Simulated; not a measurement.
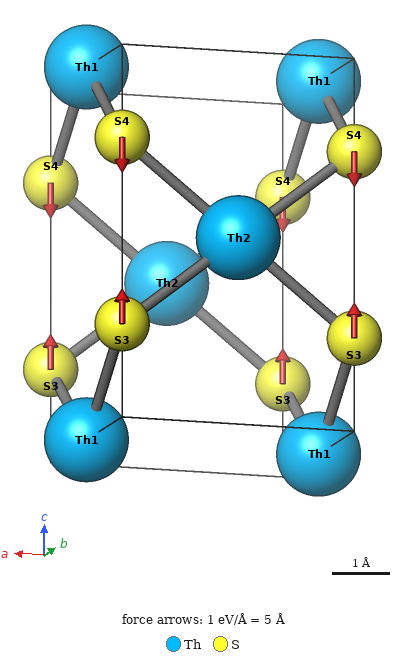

A changed version of crystalline ThS (built on the PtS type), with the computed forces as red arrows. Besides, the cell is strained by +1.0 % along a and none across it (volume +1.0 %). The picture is a ball-and-stick view of the cell of the calculation, seen from a free direction.

Method: DFT PBEsol, scalar-relativistic, plane waves, PAW. Set-up: plane-wave cutoff 420 eV; k-point mesh 8 × 8 × 6; occupations gaussian; smearing width 0.05 eV; no spin polarisation.

Where do the forces point?

The atoms keep their fractional coordinates. No relaxation follows. Near-neighbour distances before and after: S–Th 2.725 → 2.725 to 2.742 Å. The space group (tolerance 0.01 Å) goes from P4_2/mmc (No. 131) to Pmmm (No. 47). It costs 1.2 meV per atom. Pressure: 0.0 GPa before, −0.7 GPa after. The principal stresses (compression positive) are −0.2 GPa along b, −0.6 GPa along c, −1.2 GPa along a. The largest forces, 0.13 eV/Å, act on S3 and S4; on S3 it points along +c. Both are metals.

Wall-clock times with 4 atoms in the input: PBEsol single point, 5.4 s; PBEsol fixed-volume relaxation, 7.5 s. They ran on 4 threads (processor not recorded). This isn't a like-for-like benchmark. The program was a development build.
